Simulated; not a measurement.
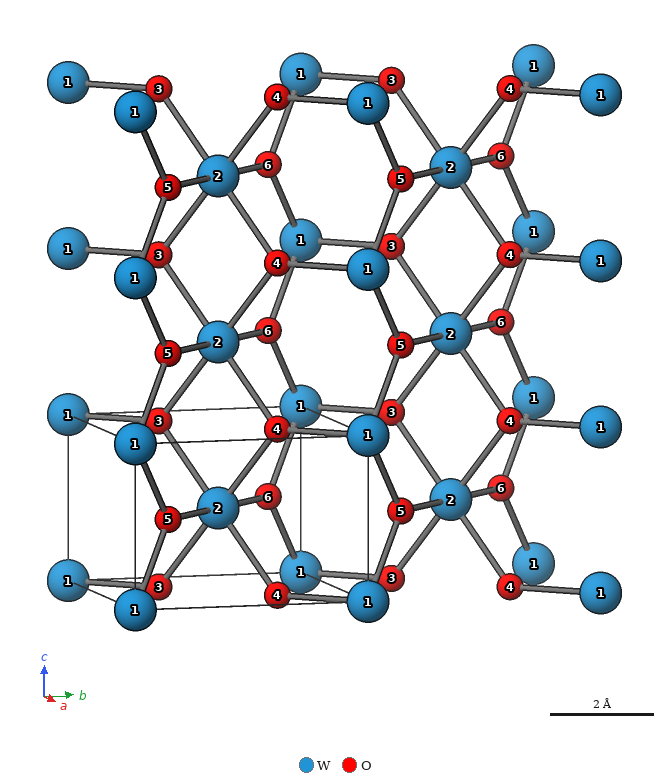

The structure as given in the input (ball-and-stick view of the cell of the calculation, repeated 1 × 2 × 3, seen slightly off an axis; atoms are numbered from 1 in the order of the input). Near neighbours in the crystal (not all of them lie inside the picture): W has 6 O at 2.02 to 2.10 Å; O has 3 W at 2.02 to 2.10 Å.

**Single-point calculation, with input and output: WO2**

System: WO2 (6 atoms in the cell).
Method: DFT PBE+U, scalar-relativistic, plane waves, PAW, Ueff = 6.2 eV on W d, spin-polarised.

The structure was built on a prototype by a generator; it need not be a known phase. It belongs to a series of runs on one base structure; here: large parallel starting moments. Figures and captions count atoms from 1; the log counts them from 0 in places.

Input
```yaml
crystal:
  lattice:
    - [4.7232645407, 0.0, 0.0]
    - [0.0, 4.7232645407, 0.0]
    - [0.0, 0.0, 3.2653189541]
  atoms:
    - { symbol: W, position: [0.0, 0.0, 0.0], spin: 2.5 }
    - { symbol: W, position: [0.5, 0.5, 0.5], spin: 2.5 }
    - { symbol: O, position: [0.3021617982, 0.3021617982, 0.0] }
    - { symbol: O, position: [0.6978382018, 0.6978382018, 0.0] }
    - { symbol: O, position: [0.8021617982, 0.1978382018, 0.5] }
    - { symbol: O, position: [0.1978382018, 0.8021617982, 0.5] }
basis:
  ecutwfc: 420
kpoints:
  mp_grid: { grid: [6, 6, 8] }
hamiltonian:
  xc: pbe
  hubbard: { sites: [{ species: W, l: d, u_eff: 6.2 }] }
scf:
  occupations: { method: gaussian, width: 0.02 }
output:
  forces: true
  stress: true
  eigenvalues: true
  populations: true
  write_density: true
  write_potential: true
  elf: true
  volumetric_format: npy
magnetization:
  spin_polarized: true
```

Launch command:
```bash
dft run input.yaml --threads 1 --pin off --max-ram 2560MiB --backend cpu --events-out ev --progress --plain --runs-dir out
```

The program's output
```
W: projections on atomic orbitals take those of the free atom [Kr 4d10 4f14] 5s2 5p6 5d4 6s2, of charge +0.00 (hamiltonian.pseudopotentials.projection_atoms); the dataset's partial waves leave at most 6.5e-5 of an orbital's norm unspanned inside its sphere
O: projections on atomic orbitals take those of the free atom [He] 2s2 2p4, of charge +0.00 (hamiltonian.pseudopotentials.projection_atoms); the dataset's partial waves leave at most 1.9e-8 of an orbital's norm unspanned inside its sphere
Engine: dft, x86_64-unknown-linux-gnu
Pseudopotentials: kind: paw
Pseudopotential: W, paw, valence charge 14, recommended cutoff 420 eV (normal), W.paw
Pseudopotential: O, paw, valence charge 6, recommended cutoff 420 eV (normal), O.paw
Functional definition: PBE
  parameter kappa = 0.804
  parameter beta = 0.06672455060314922
  exchange = pbe_x(kappa = kappa, mu = beta*pi^2/3)
  correlation = pbe_c(beta = beta)
Crystal: 6 atoms, lattice volume = 72.847 Å³
Basis set: ecut = 420 eV, 1427 PW (Γ), exchange–correlation on 64×64×48 points (8 copies of the dense FFT grid, shifted against one another)
Bands: 35, of which v1, the nominal top of the filled ones, is band 26 counted from 1 (25 counted from 0)
Symmetry: 16 space group operations
Space group: P42/mnm (ITA 136), of the structure as read, at distance tolerance 4.2e-5 Å
Magnetic group: BNS 136.495 (UNI 1155), of the structure as read, at distance tolerance 4.2e-5 Å
k-points: 50 of 288
Non-local potential: W, projectors of the file, l = 0: 3, l = 1: 2, l = 2: 2, l = 3: 1
Non-local potential: O, projectors of the file, l = 0: 2, l = 1: 2, l = 2: 1
PAW form: soft (Blöchl's): semilocal exchange-correlation on the pseudo side does not see the compensation charge
PAW one-centre angular grid: W, 590 points (default); XC on 64 Gauss nodes
PAW one-centre angular grid: O, 110 points (default); XC on 64 Gauss nodes
Initial density: superposition of atomic densities (chi_scale 0.1, normalization cell, long waves kept (reshape's long-wave potential 0.00 eV rms))
Starting moments: Σ|m| = 5 μB on 2 of 6 sites
Initial wavefunctions: pseudopotential atomic-orbital guess
Functional: x = pbe(κ = 0.804, μ = 0.2195149727645171), c = pbe(β = 0.06672455060314922)
SCF iter   1: F=—  HF=-23028.742557 eV  |F-HF|=—  |Δ(HF+E_count)|=         —  Δρ=8.15e-2 (↑7.41e-2 ↓8.15e-2)  dr2=1.16e1  dr2_m=1.58e0  M=4.000 μB ∫|m|=4.804 μB  β_m=0.30  ethr=3.10e-3  ⟨swp⟩=6.0  Hψ=14193  notcnv=0
preconditioner: auto → Resta (q_TF=auto, 2.579 Å⁻¹)  ε∞=4.7  [insulator: Δε(μ)=0.023 eV  Ē_g=13.589 eV  σ=0.020 eV  W_gap=0.52  n_scr=18 (ndim 8)  ℏωp=26.1 eV  f_vac=0.000  D(μ)=3.65/eV (n_scr^D=38)  ε∞_Penn≈4.7]
spin=Collinear: Resta preconditioning applied to the charge; magnetization (m = ρ↑ − ρ↓) channel mixes plain (no charge-response kernel on spin).
SCF iter   2: F=—  HF=-23027.663013 eV  |F-HF|=—  |Δ(HF+E_count)|=    1.08e0  Δρ=4.61e-2 (↑4.20e-2 ↓4.61e-2)  dr2=2.08e0  dr2_m=8.06e-1  M=4.000 μB ∫|m|=5.005 μB  β_m=0.30  ethr=3.10e-3  ⟨swp⟩=2.2  Hψ=6717  notcnv=0  defer=247
preconditioner: auto → Kerker (q_TF=auto, 2.579 Å⁻¹)  [metal: Δε(μ)=0.018 eV  Ē_g=12.941 eV  σ=0.020 eV  W_gap=0.41  n_scr=18 (ndim 8)  ℏωp=26.1 eV  f_vac=0.000  D(μ)=0.78/eV (n_scr^D=4)]
spin=Collinear: Kerker preconditioning applied to the charge; magnetization (m = ρ↑ − ρ↓) channel mixes plain (no charge-response kernel on spin).
SCF iter   3: F=—  HF=-23028.048600 eV  |F-HF|=—  |Δ(HF+E_count)|=   3.86e-1  Δρ=3.06e-2 (↑3.06e-2 ↓2.91e-2)  dr2=2.88e-1  dr2_m=4.17e-1  M=4.000 μB ∫|m|=5.128 μB  β_m=0.30  ethr=3.10e-3  ⟨swp⟩=2.2  Hψ=5593  notcnv=0  defer=247
SCF iter   4: F=—  HF=-23028.476632 eV  |F-HF|=—  |Δ(HF+E_count)|=   4.28e-1  Δρ=1.97e-2 (↑1.79e-2 ↓1.97e-2)  dr2=3.99e-2  dr2_m=2.28e-1  M=4.000 μB ∫|m|=5.122 μB  β_m=0.30  ethr=5.54e-4  ⟨swp⟩=2.8  Hψ=6378  notcnv=0  defer=251
SCF iter   5: F=—  HF=-23028.730905 eV  |F-HF|=—  |Δ(HF+E_count)|=   2.54e-1  Δρ=1.40e-2 (↑1.37e-2 ↓1.40e-2)  dr2=1.35e-2  dr2_m=1.25e-1  M=4.000 μB ∫|m|=5.130 μB  β_m=0.30  ethr=7.67e-5  ⟨swp⟩=2.8  Hψ=6211  notcnv=0  defer=250
SCF iter   6: F=—  HF=-23028.880445 eV  |F-HF|=—  |Δ(HF+E_count)|=   1.50e-1  Δρ=1.08e-2 (↑1.08e-2 ↓9.71e-3)  dr2=1.29e-3  dr2_m=7.00e-2  M=4.000 μB ∫|m|=5.100 μB  β_m=0.30  ethr=2.59e-5  ⟨swp⟩=2.4  Hψ=6786  notcnv=0  defer=254
Mixer restart at iter 6: flushing history
spin-set hold released at iteration 6 (site moments contracting): the magnetisation degrees of freedom join the quasi-Newton model from the next iteration; the mixer history was flushed
SCF iter   7: F=—  HF=-23028.974690 eV  |F-HF|=—  |Δ(HF+E_count)|=   9.42e-2  Δρ=8.37e-3 (↑8.37e-3 ↓7.12e-3)  dr2=2.44e-3  dr2_m=3.94e-2  M=4.000 μB ∫|m|=5.077 μB  β_m=0.62  ethr=2.48e-6  ⟨swp⟩=2.4  Hψ=6654  notcnv=0  defer=243
SCF iter   8: F=—  HF=-23029.156892 eV  |F-HF|=—  |Δ(HF+E_count)|=   1.82e-1  Δρ=5.33e-3 (↑5.33e-3 ↓1.58e-3)  dr2=1.11e-2  dr2_m=6.05e-3  M=4.000 μB ∫|m|=4.901 μB  β_m=0.82  ethr=2.48e-6  ⟨swp⟩=3.1  Hψ=9124  notcnv=0  defer=239
SCF iter   9: F=—  HF=-23029.220196 eV  |F-HF|=—  |Δ(HF+E_count)|=   6.33e-2  Δρ=4.70e-3 (↑4.70e-3 ↓9.31e-4)  dr2=9.88e-3  dr2_m=4.49e-3  M=4.000 μB ∫|m|=4.678 μB  β_m=0.24  ethr=2.48e-6  ⟨swp⟩=2.6  Hψ=7983  notcnv=0  defer=241
SCF iter  10: F=—  HF=-23029.249043 eV  |F-HF|=—  |Δ(HF+E_count)|=   2.88e-2  Δρ=2.65e-3 (↑2.65e-3 ↓1.43e-3)  dr2=2.39e-3  dr2_m=2.08e-3  M=4.000 μB ∫|m|=4.535 μB  β_m=0.70  ethr=2.48e-6  ⟨swp⟩=2.9  Hψ=7509  notcnv=0  defer=241
SCF iter  11: F=—  HF=-23029.257556 eV  |F-HF|=—  |Δ(HF+E_count)|=   8.51e-3  Δρ=1.72e-3 (↑1.72e-3 ↓4.59e-4)  dr2=1.29e-3  dr2_m=4.55e-4  M=4.000 μB ∫|m|=4.285 μB  β_m=0.85  ethr=2.48e-6  ⟨swp⟩=3.1  Hψ=8568  notcnv=0  defer=238
SCF iter  12: F=—  HF=-23029.263104 eV  |F-HF|=—  |Δ(HF+E_count)|=   5.55e-3  Δρ=8.08e-4 (↑8.08e-4 ↓1.50e-4)  dr2=3.19e-4  dr2_m=1.33e-4  M=4.000 μB ∫|m|=4.399 μB  β_m=0.86  ethr=2.48e-6  ⟨swp⟩=2.5  Hψ=7520  notcnv=0  defer=209
SCF iter  13: F=—  HF=-23029.264013 eV  |F-HF|=—  |Δ(HF+E_count)|=   9.09e-4  Δρ=3.29e-4 (↑3.29e-4 ↓7.27e-5)  dr2=5.42e-5  dr2_m=2.30e-5  M=4.000 μB ∫|m|=4.372 μB  β_m=0.93  ethr=6.13e-7  ⟨swp⟩=2.1  Hψ=5816  notcnv=0  defer=205
SCF iter  14: F=—  HF=-23029.264143 eV  |F-HF|=—  |Δ(HF+E_count)|=   1.30e-4  Δρ=7.31e-5 (↑7.31e-5 ↓3.16e-5)  dr2=2.65e-6  dr2_m=1.53e-6  M=4.000 μB ∫|m|=4.358 μB  β_m=0.96  ethr=1.04e-7  ⟨swp⟩=2.1  Hψ=5774  notcnv=0  defer=205
SCF iter  15: F=—  HF=-23029.264148 eV  |F-HF|=—  |Δ(HF+E_count)|=   4.88e-6  Δρ=2.04e-5 (↑2.04e-5 ↓7.82e-6)  dr2=2.46e-7  dr2_m=1.06e-7  M=4.000 μB ∫|m|=4.356 μB  β_m=0.98  ethr=5.09e-9  ⟨swp⟩=2.4  Hψ=5609  notcnv=0  defer=205
iter 16 did not close the SCF: its close was put off for a magnetic moment that had not settled (scf_convergence_deferred on its scf_iter line)
SCF iter  16: F=-23029.264148 eV  HF=-23029.264148 eV  |F-HF|=1.73e-8  |Δ(HF+E_count)|=   4.37e-7  Δρ=6.80e-6 (↑6.80e-6 ↓9.02e-7)  dr2=3.15e-8  dr2_m=7.40e-9  M=4.000 μB ∫|m|=4.355 μB  β_m=0.99  ethr=1.92e-10  ⟨swp⟩=14.8  Hψ=24572  notcnv=0
SCF iter  17: F=-23029.264148 eV  HF=-23029.264148 eV  |F-HF|=2.44e-10  |Δ(HF+E_count)|=   6.46e-8  Δρ=5.71e-7 (↑5.71e-7 ↓2.33e-7)  dr2=3.49e-10  dr2_m=4.42e-11  M=4.000 μB ∫|m|=4.355 μB  ethr=6.07e-11  ⟨swp⟩=6.2  Hψ=20215  notcnv=0
SCF 1 converged in 17 iterations: F = -23029.264148 eV  dr2 = 3.49e-10
  greatest PAW one-centre occupation: 1.000 electrons in one spin orbital (limit 2), on the W atom at site 1 (counted from 0), in its partial waves of l = 0
Symmetry: 4 space group operations
k-points: 104 of 288
Initial density: read from a saved state, or passed on in memory by an earlier SCF of this step, an earlier step, the calling program or the single point that the run made first
Starting moments: Σ|m| = 5 μB on 2 of 6 sites; this step starts from the density that it was given
Initial wavefunctions: those read from a saved state, or passed on in memory by an earlier step or the calling program
iter 1 solved again at ethr=1.00e-12 eV; its pass at ethr=1.92e-6 eV (dr2=3.49e-10 eV) is discarded
SCF iter   1: F=—  HF=-23029.264148 eV  |F-HF|=—  |Δ(HF+E_count)|=         —  Δρ=5.71e-7 (↑5.71e-7 ↓2.33e-7)  dr2=3.49e-10  dr2_m=4.42e-11  M=4.000 μB ∫|m|=4.355 μB  ethr=1.00e-12  ⟨swp⟩=1.0  Hψ=33270  notcnv=0
preconditioner: auto → Resta (q_TF=auto, 2.579 Å⁻¹)  ε∞=5.2  [insulator: Δε(μ)=0.619 eV  Ē_g=12.677 eV  σ=0.020 eV  W_gap=1.00  n_scr=18 (ndim 8)  ℏωp=26.1 eV  f_vac=0.018  D(μ)=0.00/eV (n_scr^D=0)  ε∞_Penn≈5.2]
spin=Collinear: Resta preconditioning applied to the charge; magnetization (m = ρ↑ − ρ↓) channel mixes plain (no charge-response kernel on spin).
SCF iter   2: F=—  HF=-23029.264147 eV  |F-HF|=—  |Δ(HF+E_count)|=   1.22e-6  Δρ=3.69e-5 (↑3.69e-5 ↓2.17e-5)  dr2=1.56e-6  dr2_m=1.32e-7  M=4.000 μB ∫|m|=4.356 μB  ethr=1.92e-6  ⟨swp⟩=1.0  Hψ=22355  notcnv=0
SCF iter   3: F=-23029.264148 eV  HF=-23029.264148 eV  |F-HF|=1.01e-8  |Δ(HF+E_count)|=   1.08e-6  Δρ=3.34e-6 (↑2.68e-6 ↓3.34e-6)  dr2=7.05e-9  dr2_m=3.01e-9  M=4.000 μB ∫|m|=4.355 μB  ethr=1.92e-10  ⟨swp⟩=1.6  Hψ=16270  notcnv=0
an SCF along what the orbitals of the run's state read of its open shells (or to have them read: on a GPU, or by another smearing), with 12 of the crystal's symmetry operations given up (104 k-points in place of 50), reached no lower state that the run goes on to. This is no proof of a minimum
SCF converged after 17 iterations
Magnetization: 4.0000 μB (28.0000 up, 24.0000 down)
Absolute magnetization: 4.3556 μB (∫|ρ↑−ρ↓|, with the PAW one-centre terms)
Spin contamination: 0.0557 ħ² per cell (⟨S²⟩ above its minimum at these occupations)
Per-site moments (μB) at R_I (Å): [(1.036673912153072, 0.8325700372246497), (1.036673912153071, 0.8325700372246497), (-0.02748253715111867, 0.83257003722465), (-0.027482537151118796, 0.8325700372246497), (-0.02748253715111861, 0.8325700372246497), (-0.027482537151118713, 0.8325700372246497)]
Free energy (F): -23029.264148 eV
Harris-Foulkes:  -23029.264148 eV  (|F-HF|=2.44e-10)
Internal energy: -23029.264148 eV  (E = F + TS)
E sigma→0 (E₀):  -23029.264148 eV
Fermi energy:    12.921316 eV
--- Per-component energies (eV) ---
  E_band       = -404.506856
  E_kinetic    = 1595.644213
  E_local      = -3194.866152  (includes V_loc(G=0)·N_el)
  E_nonlocal   = 193.021869
  E_hartree    = 1124.634998
  E_xc         = -824.404128
  E_vxc        = -847.941359  (∫ρ·V_xc dr)
  E_hubbard    = 8.706850  (on-site DFT+U / exact-exchange correction)
  E_vhub       = -6.257109  (the Hubbard potential's part of the band-sum identity)
  E_paw        = -17757.863365  (= ΣΔE_a)
  E_vpaw       = -393.388587  (= ΣTr[D̂ρ^β])
  E_aug_tail   = 0.010051  (compensation charges beyond the density's cutoff)
  E_ewald      = -4174.148485
  E_smearing   = -0.000000  (= −TS)
  E_closure    = 0.000000  (closes the sum)
  Σ components = -23029.264148   (vs F -23029.264148, Δ=0.00e0)
--- Forces (eV/Å), atoms counted from 1 ---
  atom   1  W      0.00000000    -0.00000000     0.00000000
  atom   2  W      0.00000000     0.00000000     0.00000000
  atom   3  O     -0.00134778    -0.00134778     0.00000000
  atom   4  O      0.00134778     0.00134778     0.00000000
  atom   5  O     -0.00134778     0.00134778     0.00000000
  atom   6  O      0.00134778    -0.00134778     0.00000000
  max |Σ_I F_I| component: 1.73e-18 eV/Å
--- Stress (GPa, compression-positive) ---
       -0.000328       0.000000       0.000000
        0.000000      -0.000328       0.000000
        0.000000       0.000000      -0.022055
  P = ⅓ Tr σ = -0.0076 GPa (-0.076 kbar)
--- Band table (eV; the first three rows and the last of 100) ---
  k-point 0 ↑: bands = ["-63.2928", "-63.2901", "-27.7727", "-27.7727", "-27.6721", "-27.6721", "-27.3694", "-27.3405", "-7.5796", "-6.3832", "-5.6343", "-5.6343", "2.9076", "4.3076", "6.0080", "6.0080", "6.0180", "8.2049", "8.3020", "8.3020", "8.7342", "9.3264", "9.4928", "9.7123", "9.7123", "9.9712", "9.9712", "10.5767", "13.2460", "15.7036", "15.9915", "16.0590", "18.6625", "18.6625", "19.8654"]
  k-point 1 ↑: bands = ["-63.2915", "-63.2887", "-27.7654", "-27.7654", "-27.6723", "-27.6723", "-27.4007", "-27.3736", "-7.4379", "-6.3163", "-5.6820", "-5.6820", "3.1949", "4.5349", "5.8207", "5.8207", "6.1647", "7.4029", "7.9517", "8.4654", "8.4654", "8.9334", "8.9334", "9.8783", "9.9053", "10.4197", "10.8686", "10.8686", "13.2311", "15.8999", "16.2320", "16.2437", "18.2184", "18.2184", "20.4066"]
  k-point 2 ↑: bands = ["-63.2895", "-63.2864", "-27.7462", "-27.7462", "-27.6741", "-27.6741", "-27.4738", "-27.4517", "-7.0689", "-6.1773", "-5.7983", "-5.7983", "3.9743", "5.1287", "5.4377", "5.4377", "6.3478", "6.5949", "6.8197", "8.2785", "8.2785", "8.8377", "8.8377", "9.9050", "10.1927", "10.3084", "11.7636", "11.7636", "13.3220", "15.4638", "16.7955", "17.4935", "17.7261", "17.7261", "19.6400"]
  k-point 49 ↓: bands = ["-62.4027", "-62.4027", "-26.6532", "-26.6532", "-26.5688", "-26.5688", "-26.1818", "-26.1818", "-6.1236", "-6.1236", "-6.0059", "-6.0059", "5.7496", "5.7496", "6.5894", "6.5894", "7.0403", "7.0403", "8.1283", "8.1283", "9.3745", "9.3745", "9.8831", "9.8831", "15.5706", "15.5706", "16.6451", "16.6451", "17.2312", "17.2312", "18.2958", "18.2958", "19.3240", "19.3240", "21.1989"]
Occupation matrices written to [file]
--- Löwdin populations: 6 sites ---
  site symbol       q [e]    m [muB]
     0      W     12.3088     2.0607
     1      W     12.3088     2.0607
     2      O      6.7821    -0.0439
     3      O      6.7821    -0.0439
     4      O      6.7821    -0.0439
     5      O      6.7821    -0.0439
  spilling = 0.004885 (of n_electrons = 52.000000)
```

File populations.tsv
```
# site	symbol	l	j	q_up	q_dn
# orbitals = lowdin
# n_electrons = 52.000000
# spilling = 0.004885
# projection_atom_W: [Kr 4d10 4f14] 5s2 5p6 5d4 6s2
# projection_atom_O: [He] 2s2 2p4
0	W	0_5S	-	0.991955	0.991615
0	W	0_6S	-	0.278516	0.230594
0	W	1_5P	-	2.995685	2.995339
0	W	2_5D	-	2.918615	0.906502
1	W	0_5S	-	0.991955	0.991615
1	W	0_6S	-	0.278516	0.230594
1	W	1_5P	-	2.995685	2.995339
1	W	2_5D	-	2.918615	0.906502
2	O	0_2S	-	0.873180	0.875538
2	O	1_2P	-	2.495890	2.537471
3	O	0_2S	-	0.873180	0.875538
3	O	1_2P	-	2.495890	2.537471
4	O	0_2S	-	0.873180	0.875538
4	O	1_2P	-	2.495890	2.537471
5	O	0_2S	-	0.873180	0.875538
5	O	1_2P	-	2.495890	2.537471
```

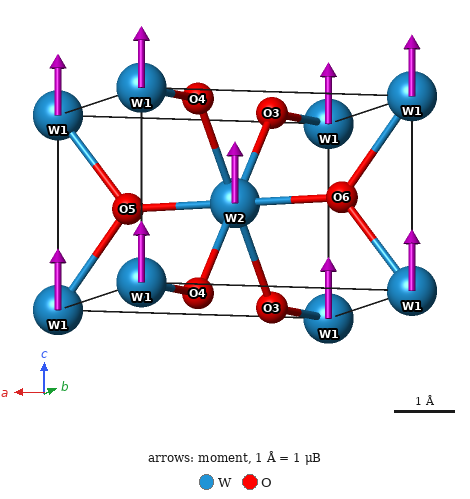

Magnetic moments of the sites as pink arrows (ball-and-stick view of the cell of the calculation, seen at an oblique angle; atoms are numbered from 1 in the order of the input); small moments hardly show. The run is collinear, so the axis drawn is arbitrary. Site moments: W1, W2 (1.04 μB). They are counted near the atoms and needn't add up to the moment of the cell.

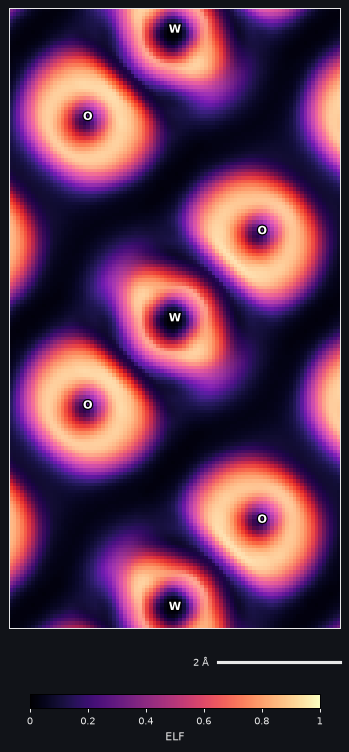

Electron localisation function on the (001) plane of the conventional cell. W–O (2.02 Å): the ELF peaks at about 0.85 in the valence shell of O, 0.6 Å from its nucleus, and drops to about 0.20 between the two atoms. The strong features right at W lie inside the PAW spheres (semicore, d or f shells) and say nothing about bonding. In a PAW calculation such maps are meaningful between the atoms, not at the nuclei.

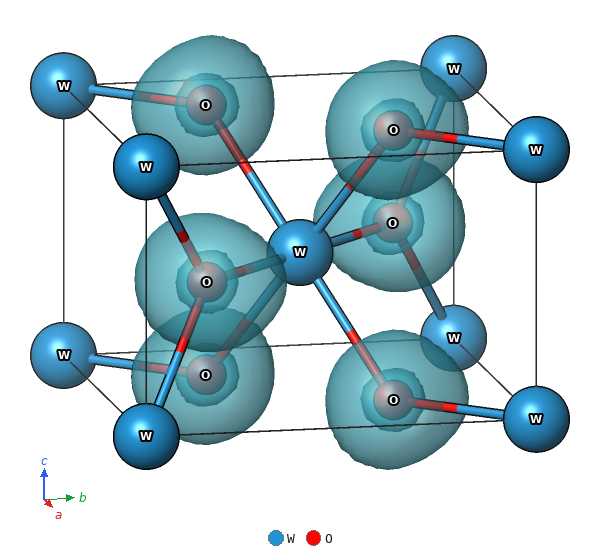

Isosurface of the electron localisation function at 0.7 (cyan), seen slightly off an axis. Only the valence region is drawn (cores and ρ < 0.01 e/Å³ removed). Sticks mark near contacts. The outline is the cell set on symmetry axes. Profiles from the grid: W–O (2.02 Å): the ELF peaks at about 0.85 in the valence shell of O, 0.6 Å from its nucleus, and drops to about 0.20 between the two atoms. W–O (2.10 Å): the ELF is about 0.15 at the midpoint.

Results in brief

```tsv
quantity	value
outcome	converged
space group (tolerance 0.01 Å)	P4₂/mnm (136)
electrons treated	52
free energy	−23029.2641 eV
Fermi energy	12.921 eV
gap on the k-point mesh	0.62 eV
net moment of the cell	4.00 μB
integrated absolute moment	4.36 μB
pressure	−0.01 GPa
largest force (length of the vector)	0.002 eV/Å
hardware	1 thread of Intel Xeon (Granite Rapids), 32 GiB of memory available, shared host
wall time	54 s
peak memory	1.5 GiB
```

Notes

The electronic state found may not be the lowest one. Spin–orbit coupling is left out, which matters for W.
